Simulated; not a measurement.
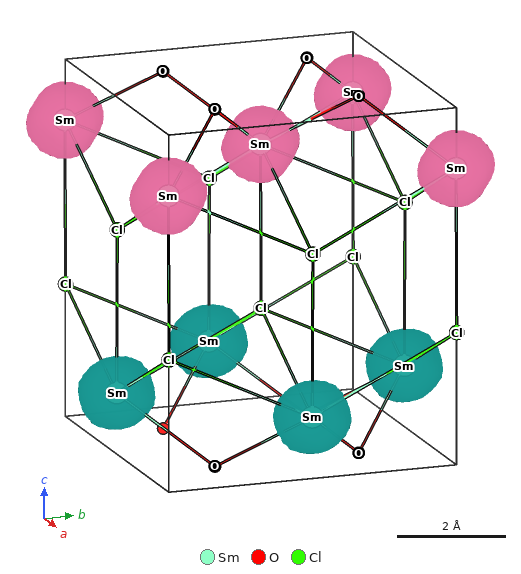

Figure 1: SmClO. Isosurfaces of the spin density at +0.8 (teal) and −0.8 e/Å³ (pink), seen slightly off an axis. Sticks mark near contacts.

Space group Aem2; started from the PbFCl prototype; the SCF solution may not be the lowest one; Hubbard U of 6 eV on Sm f only; spin-polarised.

All numbers below come from DFT PBE+U, scalar-relativistic, plane waves, PAW.

The density is the valence pseudo-density of a PAW calculation; it isn't the true density close to the nuclei.

```
CELL_PARAMETERS angstrom
3.99823 -3.99823 0.00000
4.00651 4.00651 0.00000
0.00000 0.00000 6.86128
ATOMIC_POSITIONS crystal
Sm 0.49620 0.00000 0.17078
Sm 0.99620 0.50000 0.17078
Sm 0.99620 0.00000 0.82922
Sm 0.49620 0.50000 0.82922
O 0.75113 0.25000 0.00000
O 0.25113 0.75000 0.00000
O 0.25113 0.25000 0.00000
O 0.75113 0.75000 0.00000
Cl 0.50267 0.00000 0.62899
Cl 0.00267 0.50000 0.62899
Cl 0.00267 0.00000 0.37101
Cl 0.50267 0.50000 0.37101
```

Describe the spin distribution.

Answer. The spin density sits on Sm: +4.9 μB (×2) and −4.9 μB (×2) in one cell of 12 atoms: antiferromagnetic in this solution, which needn't be the ground state, with every nearest magnetic neighbour opposed. The cell of the calculation (6 atoms) carries 0.0 μB of net spin moment.

Timing: the run behind this (6 atoms in its input, 3 SCF iterations) took 10 s (wall time) on 4 threads of Arm Neoverse V2, with a peak memory of 0.72 GiB. Command: `dft run input.yaml --threads 4 --pin off --max-ram 7168MiB --backend cpu --events-out ev --progress --plain --runs-dir out`. The host was shared with other jobs. The program was a development build.
